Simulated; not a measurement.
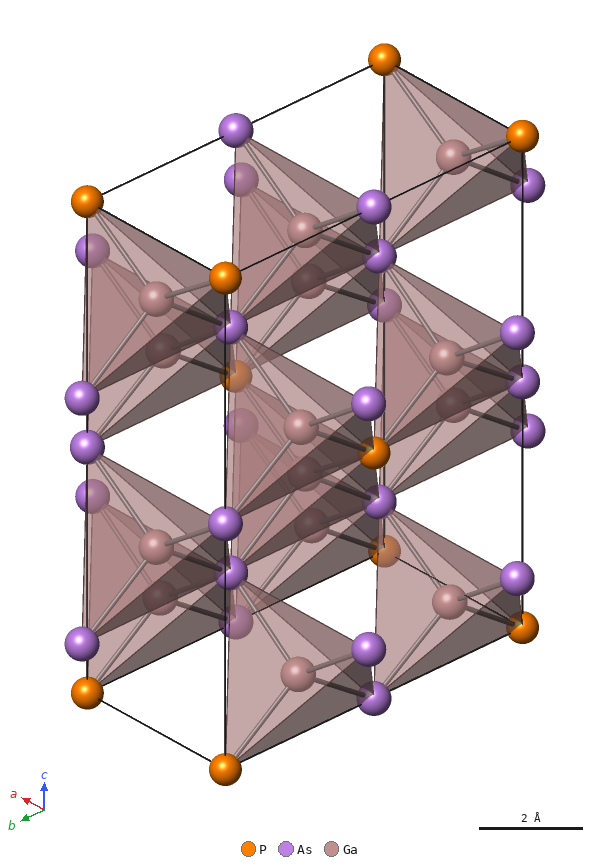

View from a general direction, drawn as a polyhedral model. The parallelepiped is the conventional unit cell. Some atoms of the next cells are drawn as well.

Ga$_{4}$As$_{3}$P, space group Amm2 (No. 38), a = 3.97 Å, b = 7.94 Å, c = 11.22 Å, α = 90.00°, β = 90.00°, γ = 90.00°.

Electronic-structure method: difference of finished runs, DFT, r2SCAN, plane waves, PAW. Parameters: a 500 eV plane-wave basis.

### Is it conducting or gapped at this level?

A semiconductor at this level, with a gap of 1.23 eV.

Starting structure: a structure type filled with these elements by a generator (whether the compound takes this form wasn't checked). Earlier steps of the study, as a rule a relaxation of our own, may have changed the cell and positions, so they can lie some per cent off the listed ones. It went into a calculation with the program.
